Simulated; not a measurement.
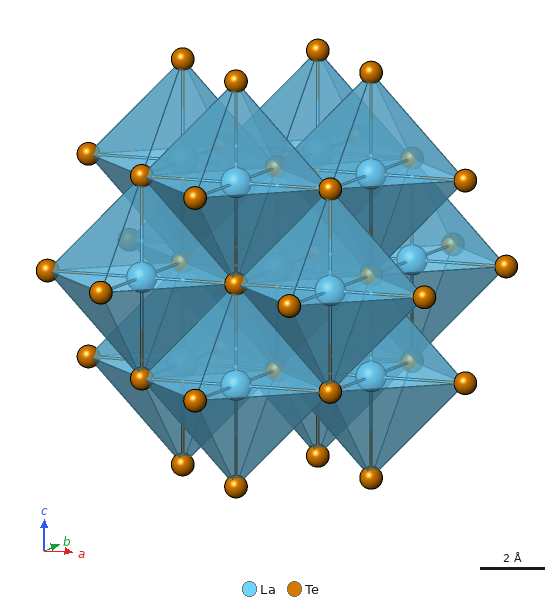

The starting point is solid LaTe (built on the rocksalt type). Style: polyhedral. Shown: the conventional cell (4 times the calculation's cell), slightly off an axis. Lengths and directions refer to the drawn axes.

All numbers below come from DFT PBE, scalar-relativistic, plane waves, PAW. (plane-wave cutoff 420 eV; k-point mesh 10 × 10 × 10; occupations gaussian; smearing width 0.05 eV; no spin polarisation)

Now this is done to it. All lengths are scaled by +2.3 % (volume +7.0 %), the atoms keeping their fractional coordinates. No relaxation follows.

Input file:
```yaml
crystal:
  lattice:
    - [0.0, 3.3176360055, 3.3176360055]
    - [3.3176360055, 0.0, 3.3176360055]
    - [3.3176360055, 3.3176360055, 0.0]
  atoms:
    - { symbol: La, position: [0.5, 0.5, 0.5] }
    - { symbol: Te, position: [0.0, 0.0, 0.0] }
basis:
  ecutwfc: 420
  ecutrho_ratio: 4
kpoints:
  mp_grid: { grid: [10, 10, 10] }
hamiltonian:
  xc: pbe
scf:
  occupations: { method: gaussian, width: 0.05 }
output:
  forces: true
  stress: true
  eigenvalues: true
```

Command:
```bash
dft run input.yaml --threads 2 --pin off --max-ram 3072MiB --backend cpu --events-out ev --progress --plain --runs-dir out
```

**What does the calculation give for the changed structure?**

It costs 25.3 meV per atom. The pressure goes from 0.0 to −3.2 GPa. All forces vanish by symmetry. Some distances before and after: La–Te 3.244 → 3.318 Å. The space group stays Fm-3m (No. 225).

The changed structure in the same view:

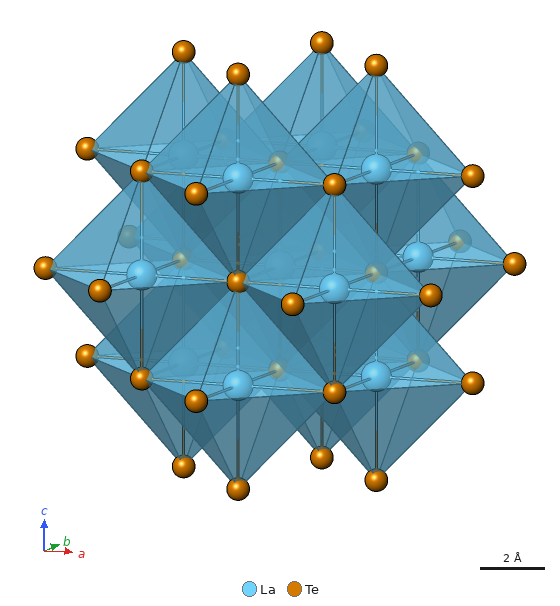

Two timed runs behind this (PBE single point; inputs of 2 atoms) took 3.7 s of wall time each, on 2 threads of Arm Neoverse N1. The hosts were shared with other jobs. The program was a development build.
